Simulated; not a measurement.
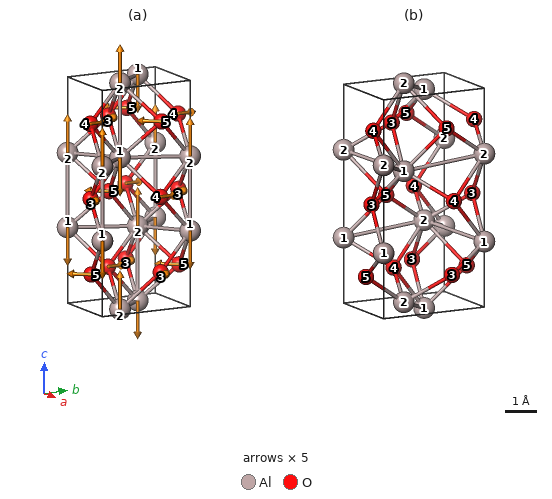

The structure of solid Al$_{2}$O$_{3}$ (a generated structure, set up in R32) (coarse preliminary run) before (left) and after (right) a relaxation, at one scale. The orange arrows give the displacements (the part carried along by the change of the cell is left out), magnified 5 times.

A ball-and-stick model of the conventional cell (3 times the calculation's cell), seen slightly off an axis. Lengths and directions refer to the drawn axes.

These are results of DFT PBE, scalar-relativistic, plane waves, PAW, not measurements. (plane-wave cutoff 420 eV; k-point mesh 6 × 6 × 6; occupations gaussian; smearing width 0.1 eV; no spin polarisation; cell and atoms relaxed; force threshold 0.04 eV/Å; at most 70 steps)

**Summarise the run.**

The largest moves relative to the cell, 0.26 Å, are those of Al1 and Al2. Al2 goes along +c. Largest moves by element: Al 0.26 Å, O 0.17 Å. The drawn cell changes as follows: a = b 4.105 → 4.717 Å (+14.9 %), c 7.399 → 7.159 Å (−3.2 %); the volume changes by +27.7 %. Among the contacts that change: Al1–Al2 2.442 → 2.874 Å, Al1–Al2 (another image) 2.370 → 2.766 Å, Al1–O3 1.851 → 2.026 Å, Al1–O3 (another image) 1.842 → 1.903 Å. Among the angles between lasting bonds that change: Al1–O5–Al2 137.9° → 121.5°, Al1–O5–Al2 79.9° → 89.5°, Al1–O5–Al2 82.6° → 90.4°. The space group stays R32 (No. 155). After 8 accepted moves (10 points after the start) the energy has fallen by 4.089 eV per cell of the calculation. Largest force component: 2 eV/Å at the start, 0.01 eV/Å at the end. The pressure goes from 72.54 to −0.01 GPa. The SCF was repeated twice at an unchanged geometry on a basis and grid sized afresh for the cell, which shifted the energy by 0.261 eV per cell of the calculation at most. Cost: 27 s on 1 thread of Arm Neoverse V1, on a shared host, peak memory 0.31 GiB.
